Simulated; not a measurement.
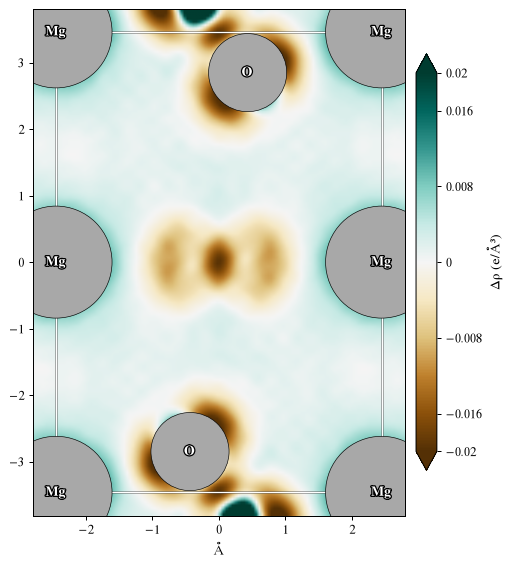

MgO2. Difference of the valence pseudo-densities of two functionals at the same geometry, on the (101) plane of the calculation cell: PBE less r2SCAN.

Both computed with an electronic-structure code (plane waves, PAW), on the same k-point mesh. Grey discs cover the atomic cores.

```yaml
crystal:
  lattice:
    - [4.89563, 0.00000, 0.00000]
    - [0.00000, 4.89563, 0.00000]
    - [0.00000, 0.00000, 4.89563]
  atoms:
    - { symbol: Mg, position: [0.00000, 0.00000, 0.00000] }
    - { symbol: Mg, position: [0.00000, 0.50000, 0.50000] }
    - { symbol: Mg, position: [0.50000, 0.00000, 0.50000] }
    - { symbol: Mg, position: [0.50000, 0.50000, 0.00000] }
    - { symbol: O, position: [0.08850, 0.58850, 0.91150] }
    - { symbol: O, position: [0.91150, 0.41150, 0.08850] }
    - { symbol: O, position: [0.58850, 0.91150, 0.08850] }
    - { symbol: O, position: [0.41150, 0.08850, 0.91150] }
    - { symbol: O, position: [0.91150, 0.08850, 0.58850] }
    - { symbol: O, position: [0.08850, 0.91150, 0.41150] }
    - { symbol: O, position: [0.58850, 0.58850, 0.58850] }
    - { symbol: O, position: [0.41150, 0.41150, 0.41150] }
```

**What does the difference map show?**

Against r2SCAN, PBE gives less density around O (−0.010 e/Å³ on average at 0.7 Å from the nucleus).

Wall-clock times with 12 atoms in the input: PBE single point, 38 s; r2SCAN single point, 59 s. They ran on one thread of Intel Xeon at 2.7 GHz. Launch command: `dft run input.yaml --threads 1 --pin off --max-ram 2560MiB --backend cpu --events-out ev --progress --plain --runs-dir out`. This isn't a like-for-like benchmark. The hosts were shared, and the program was a development build.
